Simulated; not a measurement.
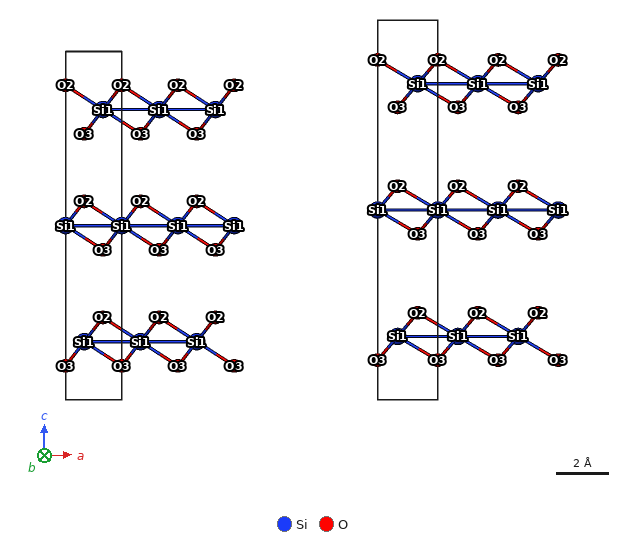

Two geometries of solid SiO2 (a generated structure, set up in R-3m) (coarse preliminary run), drawn at one scale. One is the start of a relaxation, the other its converged end. Style: ball-and-stick. Shown: the conventional cell (3 times the calculation's cell), repeated 3 × 1 × 1 with one cell outlined, along the b axis. Lengths and directions refer to the drawn axes.

Computed with an electronic-structure code, DFT PBE+D3(BJ), scalar-relativistic, plane waves, PAW. Settings: plane-wave cutoff 420 eV; k-point mesh 6 × 6 × 6; occupations gaussian; smearing width 0.1 eV; no spin polarisation; cell and atoms relaxed; force threshold 0.04 eV/Å; at most 70 steps.

**Which of the two is the end point?**

The right one is the relaxed one. The largest moves relative to the cell, 0.10 Å, are those of O2 and O3. O2 goes along −c. Si stays in place. The volume changes by +25.2 %, with a = b 2.505 → 2.686 Å (+7.2 %), c 13.432 → 14.632 Å (+8.9 %). Near-neighbour distances that change, for instance: Si1–Si1 2.505 → 2.686 Å, Si1–O2 1.721 → 1.801 Å. Bond angles that change, for instance: Si1–O3–Si1 93.4° → 96.4°. The space group stays R-3m (No. 166). The energy falls by 0.665 eV per cell of the calculation in 8 accepted moves (11 points after the start). The largest force component goes from 0.8 to 0.003 eV/Å. Pressure: 47.96 GPa at the start and 0.09 GPa at the end. At 3 points the geometry stayed and the basis and grid were re-selected for the new cell (energy shift of 68.3 meV per cell of the calculation at most each time).

Run time: the PBE+D3(BJ) cell relaxation behind this (3 atoms in its input) took 5.7 s (wall time) on one thread of AMD EPYC 9R45 (Zen 5), with a peak memory of 0.33 GiB. Launch command: `dft run input.yaml --threads 1 --pin off --max-ram 2560MiB --backend cpu --events-out ev --progress --plain --runs-dir out`. The host was shared, and the program was a development build.
